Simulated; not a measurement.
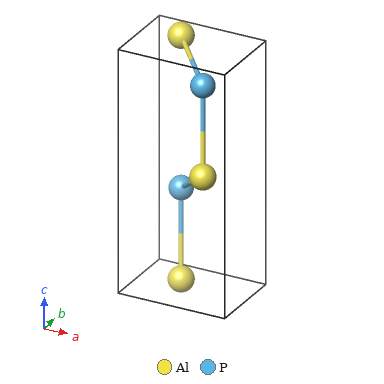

System: AlP, space group P6_3mc (No. 186) (cell built by us, not taken from a database). The picture shows the cell.

Starting cell:
```xyz
4
Lattice="3.9439 0.0000 0.0000 -1.9719 3.4155 0.0000 0.0000 0.0000 6.4792" Properties=species:S:1:pos:R:3 pbc="T T T"
Al    0.0000    2.2770    0.0006
Al    1.9719    1.1385    3.2402
P     0.0000    2.2770    2.4291
P     1.9719    1.1385    5.6687
```

Computed with an electronic-structure code: Born effective charges by linear response at the zone centre, in units of the proton charge, Cartesian axes of the given cell; DFT, r2SCAN, plane waves, PAW. Level: r2SCAN, no spin polarisation.

periodic directions 3; potentials PAW; wave cutoff 500 eV; k mesh 6×6×4.

What does the calculation give for the mean Born effective charge of each atom? The cases: Al 1; Al 2; P 1; P 2.

All are equal in size, 2.28 e, and the charges add up to 0.00 e. Al 1, Al 2, P 1 and P 2 are equally anisotropic; for Al 1: its diagonal components run from 2.23 to 2.38 e.

| atom | mean Born effective charge (e) | Born charge xx (e) | Born charge zz (e) |
| --- | --- | --- | --- |
| Al 1 | 2.28 | 2.23 | 2.384 |
| Al 2 | 2.28 | 2.23 | 2.384 |
| P 1 | −2.28 | −2.23 | −2.384 |
| P 2 | −2.28 | −2.23 | −2.384 |

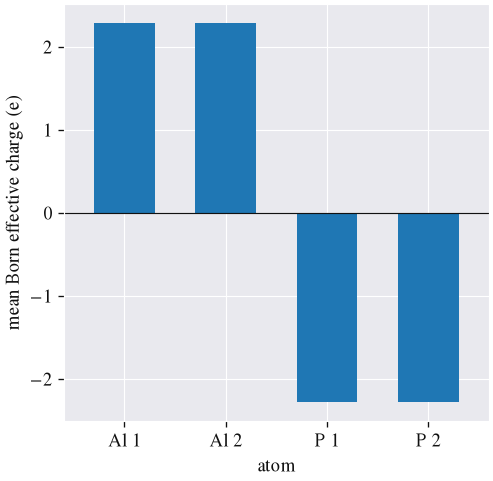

Timing: the run behind this (4 atoms in its input) needed 64 s of wall time on 2 threads of AMD EPYC 7R13 (Zen 3), with a peak memory of 1.2 GiB. Launch command: `dft run input.yaml --threads 2 --pin off --max-ram 29491MiB --backend cpu --events-out ev --progress --plain --runs-dir out`. The host was shared with other jobs. The program was a development build.
